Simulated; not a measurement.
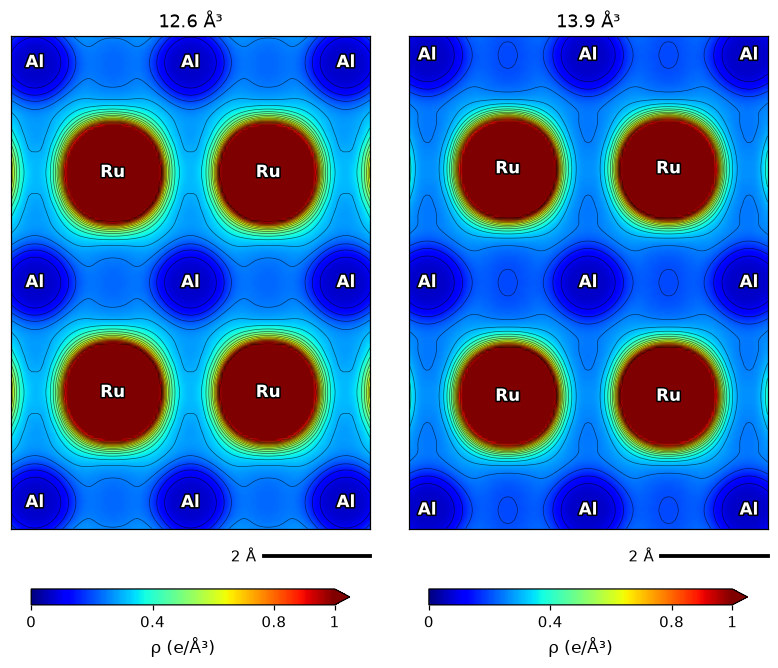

AlRu. The valence pseudo-density of cells scaled evenly to different volumes (given per atom above each panel), on the (101) plane of each (indices in the axes of the cell below), at one length scale and on one colour scale.

Computed without spin polarisation.

The calculation used DFT, PBE, plane-wave PAW, default files, scalar-relativistic.

The largest cell:

```xyz
2
Lattice="3.0310 0.0000 0.0000 0.0000 3.0310 0.0000 0.0000 0.0000 3.0310" Properties=species:S:1:pos:R:3 pbc="T T T"
Al    0.0000    0.0000    0.0000
Ru    1.5155    1.5155    1.5155
```

| volume (Å³/atom) | Al–Ru contact in the plane (Å) | ρ at its midpoint (e/Å³) | pressure (GPa) | 
| --- | --- | --- | --- |
| 12.58 | 2.538 | 0.390 | 17.8 | 
| 12.85 | 2.556 | ? | ? | 
| 13.92 | 2.625 | 0.338 | −5.1 | 

Question: Estimate the missing row, and compare with the calculation.

Answer: Over the known rows ln ρ falls by 1.64 per Å of Al–Ru distance (the line through the two), which gives 0.379 e/Å³ at 2.556 Å; the calculation gives 0.378 e/Å³. For the pressure, a straight line in volume between the neighbouring rows gives 13.2 GPa; the calculation gives 12.2, lower because pressure rises ever faster on compression.

Run times: 3 timed runs behind this (inputs of 2 atoms) needed 3.6 to 3.8 s of wall time each, on one thread of Intel Xeon 6975P-C (Granite Rapids). Launch command: `dft run input.yaml --threads 1 --pin off --max-ram 3072MiB --backend cpu --events-out ev --progress --plain --runs-dir out`. The hosts were shared, so the times are rough. The program was a development build.
